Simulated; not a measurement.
# What a change does: single-point calculation on SiC

System: SiC (2 atoms in the cell).
Method of run A: DFT, PBE, plane waves, PAW, no spin polarisation.

Text and figures count atoms from 1; the logs count them from 0 in places.

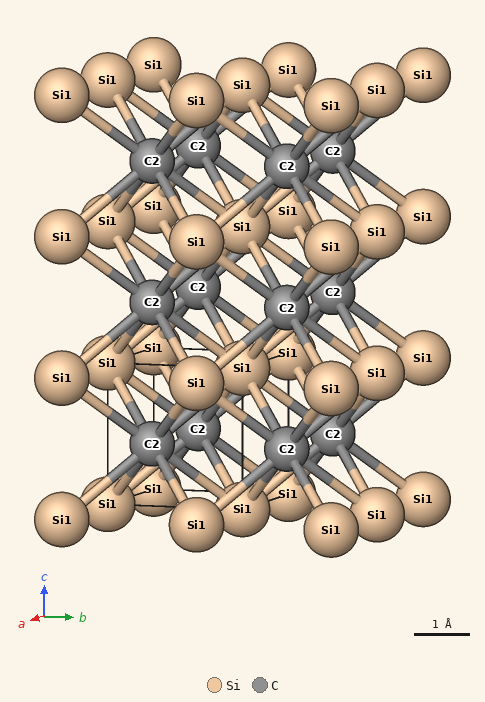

Figure 1. The structure (ball-and-stick view of the cell of the calculation, repeated 2 × 2 × 3, seen slightly off an axis; atoms are numbered from 1 in the order of the input). Near neighbours in the crystal (not all of them lie inside the picture): Si has 8 C at 2.25 Å; C has 8 Si at 2.25 Å.

### The input, run A
```yaml
crystal:
  lattice:
    - [2.5954, 0.0, 0.0]
    - [0.0, 2.5954, 0.0]
    - [0.0, 0.0, 2.5954]
  atoms:
    - { symbol: Si, position: [0.0, 0.0, 0.0] }
    - { symbol: C, position: [0.5, 0.5, 0.5] }
kpoints:
  mp_grid: { grid: [16, 16, 16] }
hamiltonian:
  xc: pbe
scf:
  occupations: { method: fermi_dirac, width: 0.15 }
output:
  forces: true
  eigenvalues: true
  stress: true
```

Command:
```bash
dft run input.yaml --threads 1 --pin off --max-ram 1228MiB --backend cpu --events-out ev --progress --plain --runs-dir out
```

Hardware: 1 thread of Intel Xeon (Granite Rapids), 64 GiB of memory available, shared host.

### Output, shortened to warnings, some set-up lines, iterations and results (run A)
```
Basis set: ecut = 420 eV, 341 PW (Γ), exchange–correlation on 36×36×36 points (8 copies of the dense FFT grid, shifted against one another)
Symmetry: 48 space group operations
k-points: 165 of 4096
Initial density: superposition of atomic densities (neutral atoms: chi_scale 0, normalization atom), corrected by the library's trained network
[...]
SCF iter   1: F=—  HF=-883.027007 eV  |F-HF|=—  |Δ(HF+E_count)|=         —  Δρ=1.58e-2  dr2=5.65e-2  ethr=1.77e-3  ⟨swp⟩=5.2  Hψ=21691  notcnv=0  defer=10
SCF iter   2: F=—  HF=-883.014680 eV  |F-HF|=—  |Δ(HF+E_count)|=   1.23e-2  Δρ=7.42e-3  dr2=1.22e-2  ethr=7.06e-4  ⟨swp⟩=1.0  Hψ=3300  notcnv=0  defer=15
SCF iter   3: F=—  HF=-883.011599 eV  |F-HF|=—  |Δ(HF+E_count)|=   3.08e-3  Δρ=4.71e-4  dr2=9.66e-6  ethr=1.52e-4  ⟨swp⟩=1.3  Hψ=1815  notcnv=0  defer=15
SCF iter   4: F=—  HF=-883.011637 eV  |F-HF|=—  |Δ(HF+E_count)|=   3.82e-5  Δρ=6.15e-5  dr2=6.43e-7  ethr=1.21e-7  ⟨swp⟩=2.2  Hψ=2403  notcnv=0  defer=15
SCF iter   5: F=-883.011637 eV  HF=-883.011637 eV  |F-HF|=2.38e-10  |Δ(HF+E_count)|=   1.44e-7  Δρ=7.04e-6  dr2=3.90e-9  ethr=8.04e-9  ⟨swp⟩=1.5  Hψ=1910  notcnv=0  defer=15
SCF iter   6: F=-883.011637 eV  HF=-883.011637 eV  |F-HF|=3.07e-12  |Δ(HF+E_count)|=  7.02e-10  Δρ=3.12e-7  dr2=6.33e-12  ethr=4.88e-11  ⟨swp⟩=5.0  Hψ=7802  notcnv=0
SCF 1 converged in 6 iterations: F = -883.011637 eV  dr2 = 6.33e-12
SCF converged after 6 iterations
Free energy (F): -883.011637 eV
Harris-Foulkes:  -883.011637 eV  (|F-HF|=3.07e-12)
Internal energy: -882.950783 eV  (E = F + TS)
E sigma→0 (E₀):  -882.981210 eV
Entropy (-TS):   -0.060855 eV (-30.427 meV/atom)
Fermi energy:    13.602839 eV
--- Per-component energies (eV) ---
  E_band       = 53.563497
  E_kinetic    = 131.012470
  E_local      = -41.461873  (includes V_loc(G=0)·N_el)
  E_nonlocal   = 52.017568
  E_hartree    = 14.225587
  E_xc         = -105.256160
  E_vxc        = -109.114187  (∫ρ·V_xc dr)
  E_paw        = -610.432692  (= ΣΔE_a)
  E_vpaw       = -7.341665  (= ΣTr[D̂ρ^β])
  E_aug_tail   = 0.000010  (compensation charges beyond the density's cutoff)
  E_ewald      = -323.055692
  E_smearing   = -0.060855  (= −TS)
  E_closure    = 0.000000  (closes the sum)
  Σ components = -883.011637   (vs F -883.011637, Δ=0.00e0)
--- Forces (eV/Å), atoms counted from 1 ---
  atom   1  Si    -0.00000000     0.00000000     0.00000000
  atom   2  C      0.00000000    -0.00000000     0.00000000
  max |Σ_I F_I| component: 5.42e-31 eV/Å
--- Stress (GPa, compression-positive) ---
       10.168201       0.000000      -0.000000
        0.000000      10.168201       0.000000
        0.000000       0.000000      10.168201
  P = ⅓ Tr σ = 10.1682 GPa (101.682 kbar)
```

The input of run B differs as follows (lines with − go, lines with + come):
```diff
+basis:
+  ecutwfc: 420
-  xc: pbe
+  xc: pbesol
```

What does this change do to the results?

The total energies belong to different methods, so their difference says nothing on which is more stable or more accurate. The pressure goes from 10.17 to 5.70 GPa. The functional changes from PBE to PBEsol. The number of SCF iterations is the same.

### Output, shortened to warnings, some set-up lines, iterations and results (run B)
```
Basis set: ecut = 420 eV, 341 PW (Γ), exchange–correlation on 36×36×36 points (8 copies of the dense FFT grid, shifted against one another)
Symmetry: 48 space group operations
k-points: 165 of 4096
Initial density: superposition of atomic densities (neutral atoms: chi_scale 0, normalization atom), corrected by the library's trained network
[...]
SCF iter   1: F=—  HF=-864.766571 eV  |F-HF|=—  |Δ(HF+E_count)|=         —  Δρ=2.23e-2  dr2=1.10e-1  ethr=1.77e-3  ⟨swp⟩=5.3  Hψ=21735  notcnv=0  defer=8
SCF iter   2: F=—  HF=-864.742041 eV  |F-HF|=—  |Δ(HF+E_count)|=   2.45e-2  Δρ=1.03e-2  dr2=2.33e-2  ethr=1.37e-3  ⟨swp⟩=1.0  Hψ=3300  notcnv=0  defer=15
SCF iter   3: F=—  HF=-864.735800 eV  |F-HF|=—  |Δ(HF+E_count)|=   6.24e-3  Δρ=6.13e-4  dr2=1.60e-5  ethr=2.91e-4  ⟨swp⟩=1.3  Hψ=1813  notcnv=0  defer=15
SCF iter   4: F=—  HF=-864.735808 eV  |F-HF|=—  |Δ(HF+E_count)|=   7.63e-6  Δρ=8.71e-5  dr2=1.30e-6  ethr=2.00e-7  ⟨swp⟩=2.1  Hψ=2357  notcnv=0  defer=17
SCF iter   5: F=-864.735807 eV  HF=-864.735807 eV  |F-HF|=1.27e-9  |Δ(HF+E_count)|=   3.41e-7  Δρ=7.40e-6  dr2=4.05e-9  ethr=1.63e-8  ⟨swp⟩=1.5  Hψ=1906  notcnv=0  defer=17
SCF iter   6: F=-864.735807 eV  HF=-864.735807 eV  |F-HF|=5.68e-13  |Δ(HF+E_count)|=  4.89e-10  Δρ=4.05e-7  dr2=1.04e-11  ethr=5.07e-11  ⟨swp⟩=5.3  Hψ=7956  notcnv=0
SCF 1 converged in 6 iterations: F = -864.735807 eV  dr2 = 1.04e-11
SCF converged after 6 iterations
Free energy (F): -864.735807 eV
Harris-Foulkes:  -864.735807 eV  (|F-HF|=5.68e-13)
Internal energy: -864.675027 eV  (E = F + TS)
E sigma→0 (E₀):  -864.705417 eV
Entropy (-TS):   -0.060780 eV (-30.390 meV/atom)
Fermi energy:    13.541031 eV
--- Per-component energies (eV) ---
  E_band       = 53.071909
  E_kinetic    = 130.717618
  E_local      = -41.104385  (includes V_loc(G=0)·N_el)
  E_nonlocal   = 52.041797
  E_hartree    = 13.966011
  E_xc         = -104.638092
  E_vxc        = -109.147660  (∫ρ·V_xc dr)
  E_paw        = -592.654956  (= ΣΔE_a)
  E_vpaw       = -7.367501  (= ΣTr[D̂ρ^β])
  E_aug_tail   = 0.000011  (compensation charges beyond the density's cutoff)
  E_ewald      = -323.055692
  E_core_change = 0.052661  (= ΣΔE_core)
  E_smearing   = -0.060780  (= −TS)
  E_closure    = 0.000000  (closes the sum)
  Σ components = -864.735807   (vs F -864.735807, Δ=0.00e0)
--- Forces (eV/Å), atoms counted from 1 ---
  atom   1  Si    -0.00000000    -0.00000000     0.00000000
  atom   2  C      0.00000000     0.00000000     0.00000000
  max |Σ_I F_I| component: 1.76e-30 eV/Å
--- Stress (GPa, compression-positive) ---
        5.697737       0.000000       0.000000
        0.000000       5.697737       0.000000
        0.000000       0.000000       5.697737
  P = ⅓ Tr σ = 5.6977 GPa (56.977 kbar)
```

### The two runs side by side

```tsv
quantity	run A	run B
outcome	converged	converged
free energy per atom (eV)	−441.5058	−432.3679
energy per atom, smearing taken to zero (eV)	−441.4906	−432.3527
gap on the mesh (eV)	0.00	0.00
pressure (GPa)	10.17	5.70
largest force (eV/Å)	0.000	0.000
SCF iterations	6	6
irreducible k-points	165	165
plane waves at Γ	341	341
wall time (shared host)	1.2 s	1.2 s
```

For run A: The cell is under a pressure of 10.2 GPa at this level, so it is not at its volume of zero pressure. For run B: The cell is under a pressure of 5.7 GPa at this level, so it is not at its volume of zero pressure.
